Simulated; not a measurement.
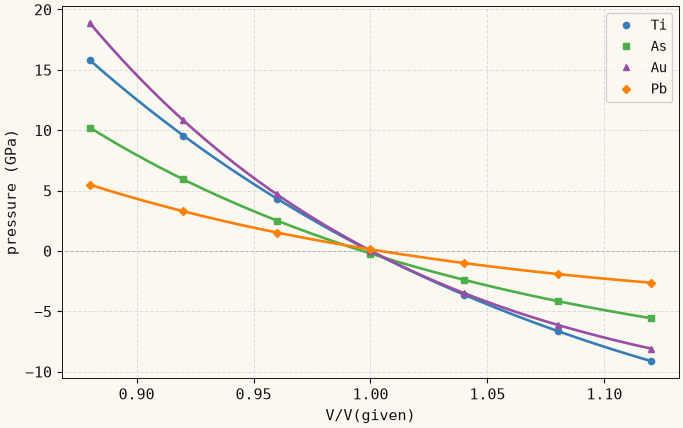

Pressure against V/V(given), with one curve for each element, for As, Au, Pb and Ti (all in space group Im-3m (No. 229)).

Settings that differ: Ti: k mesh 15×15×15; As: k mesh 14×14×14; Au: k mesh 15×15×15; Pb: k mesh 12×12×12; V(given) differs: Ti 17.70 Å³/atom, As 21.08 Å³/atom, Au 19.55 Å³/atom, Pb 34.79 Å³/atom.

The fitted equilibrium volumes, smallest first, are Ti 17.61, Au 19.56, As 20.94, Pb 34.93 Å³/atom. The fitted bulk moduli, smallest first, are Pb 31, As 62, Ti 101, Au 101 GPa. For Ti, the pressure falls from 15.80 GPa at V/V(given) 0.88 to −9.13 GPa at 1.12, and changes sign near 1.00. For As, the pressure falls from 10.21 GPa at V/V(given) 0.88 to −5.58 GPa at 1.12, and changes sign near 1.00. For Au, the pressure falls from 18.87 GPa at V/V(given) 0.88 to −8.10 GPa at 1.12, and changes sign near 1.00.

Computed with an electronic-structure code: plane-wave DFT, scalar-relativistic PAW made under PBE with cores redone for the functional, no dispersion; the given relaxed cell is scaled uniformly, energy at zero smearing counts from the unscaled cell, pressure at the given Fermi-Dirac smearing is positive in compression. Level: BLYP, no spin polarisation.

wave cutoff 420 eV; smearing width 0.1 eV.

Timing: 28 timed runs behind this (BLYP equation of state) took 0.49 to 1.1 s of wall time each (median 0.68 s), on 2 threads of Arm Neoverse V1 or Arm Neoverse V2 (where recorded). Some hosts were shared with other jobs. The program was a development build.
